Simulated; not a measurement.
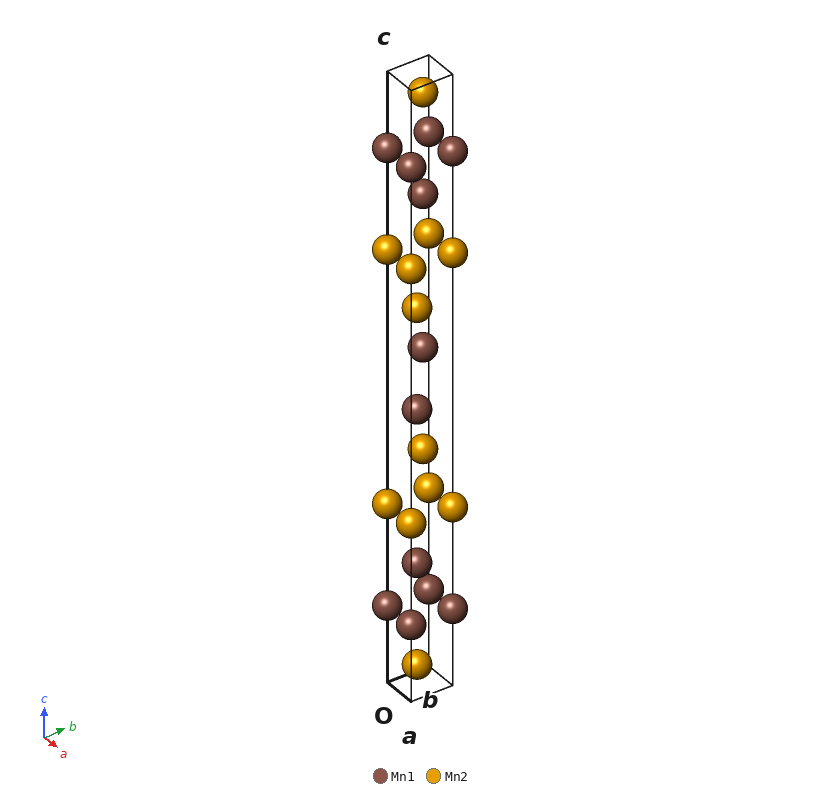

For Mn, the geometry relaxed with the program, DFT PBE, scalar-relativistic, plane waves, PAW; the starting structure was generated, so it need not be a known form of this composition: one unit cell; atoms that symmetry makes equivalent share a colour (atoms on faces, edges and corners are repeated). Symmetry computed with spglib at a tolerance of 0.002 Å; standard conventional cell.

a = 2.481 Å, b = 2.481 Å, c = 24.126 Å, α = 90.00°, β = 90.00°, γ = 120.00°; space group R-3m, No. 166, hexagonal axes.

One atom of each site: Mn1 (0, 0, 0.874); Mn2 (0, 0, 0.708).

Q: Give the multiplicity, Wyckoff letter and site symmetry of each site.

A:
```json
{"site": "Mn1", "Wyckoff": "6c", "symmetry": "3m"}
{"site": "Mn2", "Wyckoff": "6c", "symmetry": "3m"}
```

Q: How many free positional parameters does the structure have?

A: 2: Mn1 1, Mn2 1.

Run time: the PBE cell relaxation behind this (4 atoms in its input) took 2.9 min of wall time on 4 threads (processor not recorded). The program was a development build.
